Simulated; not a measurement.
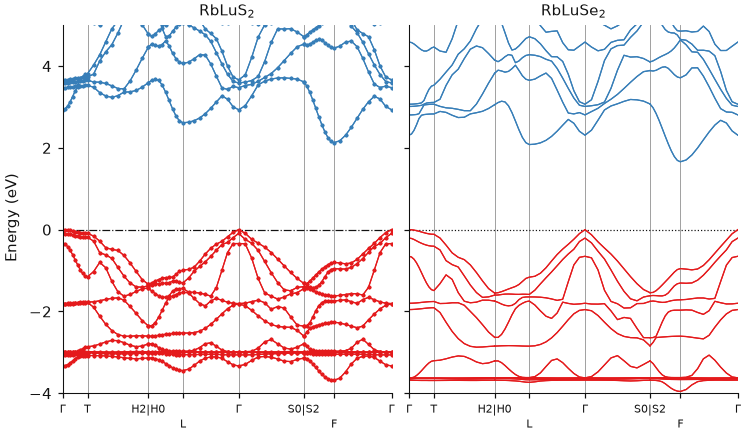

Band structures of two compounds with space group R-3m and 4 atoms in the cell that differ in one element, each in its own cell. Zero is the valence-band top, or the Fermi level for a metal. Computed with an electronic-structure code: DFT PBEsol, spin-orbit coupling, plane waves, PAW.

**What does putting Se in place of S do to the gap?**

Gaps along the path: RbLuS₂ 2.13 eV (indirect), at 26.3 Å³ per atom; RbLuSe₂ 1.66 eV (indirect), at 29.1 Å³ per atom. Going from S to the heavier Se narrows the gap by 0.47 eV.

Of two timed runs behind this (PBEsol single point with spin-orbit coupling), the shorter took 56 s of wall time and the longer 78 s, on 8 threads of AMD EPYC 7R43 (Zen 3) or Arm Neoverse V2. Shared hosts; development build.
